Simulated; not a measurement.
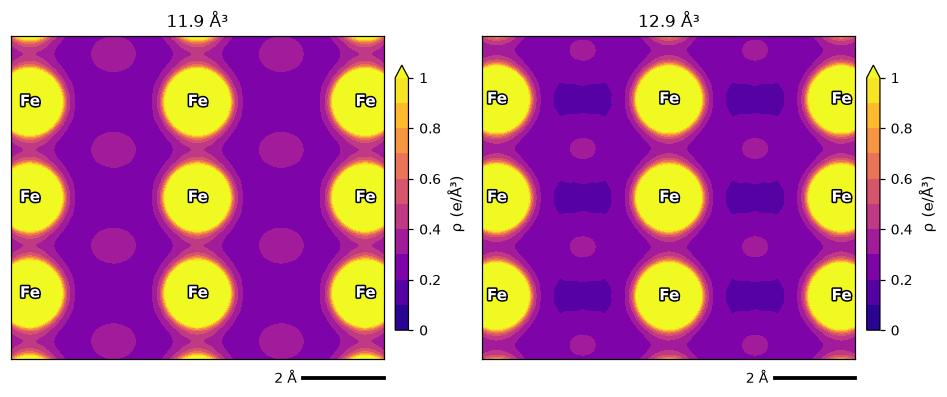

Fe. The valence electron density of cells scaled evenly to different volumes (given per atom above each panel), on the (100) plane of each (indices in the axes of the cell below), at one length scale and on one colour scale.

A generated structure, not necessarily the stable one; spin-polarised.

Level of theory: DFT, revPBE, plane waves (420 eV) with PAW, scalar-relativistic.

The largest cell:

```yaml
crystal:
  lattice:
    - [4.27786, 0.00000, 0.00000]
    - [-2.13893, 3.70473, 0.00000]
    - [0.00000, 0.00000, 2.44146]
  atoms:
    - { symbol: Fe, position: [0.00000, 0.00000, 0.00000] }
    - { symbol: Fe, position: [0.33333, 0.66667, 0.50000] }
    - { symbol: Fe, position: [0.66667, 0.33333, 0.50000] }
```

| volume (Å³/atom) | Fe–Fe contact in the plane (Å) | ρ at its midpoint (e/Å³) | largest moment (μB) | 
| --- | --- | --- | --- |
| 11.91 | 2.377 | 0.411 | 2.59 | 
| 12.40 | 2.410 | ? | ? | 
| 12.90 | 2.441 | 0.374 | 2.73 | 

Estimate the missing row, and compare with the calculation.

Answer. Over the known rows ln ρ falls by 1.47 per Å of Fe–Fe distance (the line through the two), which gives 0.391 e/Å³ at 2.410 Å; the calculation gives 0.398 e/Å³. For the largest moment, a straight line in volume between the neighbouring rows gives 2.66 μB; the calculation gives 2.65.

Timing: 3 timed runs behind this (inputs of 3 atoms) needed 12 to 16 s of wall time each, on 2 threads of Intel Xeon Platinum 8375C (Ice Lake). Launch command: `dft run input.yaml --threads 2 --pin off --max-ram 5120MiB --backend cpu --events-out ev --progress --plain --runs-dir out`. The hosts were shared with other jobs. The program was a development build.
